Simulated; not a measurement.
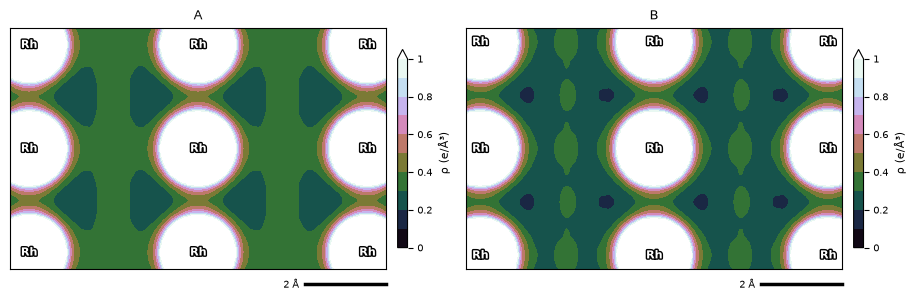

Rh. The valence pseudo-density of two cells that differ in size, on the (100) plane of each (indices in the axes of the calculation cell), at one length scale and on one colour scale; one has 13.0 and the other 14.1 Å³ an atom.

Theory: DFT, r2SCAN, plane waves (500 eV) with PAW, scalar-relativistic.

Core electrons are frozen (PAW), and the valence fields are smoothed inside the atomic spheres.

Which panel shows the smaller cell, and what does the compression change?

Answer. Panel A is the smaller cell, by 8 % in volume. From the larger cell to the smaller, one Rh–Rh contact goes from 2.64 to 2.57 Å, and the density at its midpoint from 0.37 to 0.43 e/Å³; the pressure goes from 0.0 to 27 GPa.

Of two timed runs behind this (r2SCAN equation of state), the shorter took 25 s of wall time and the longer 26 s, on one thread of Intel Xeon Platinum 8259CL (Skylake/Cascade Lake). Shared hosts; development build.
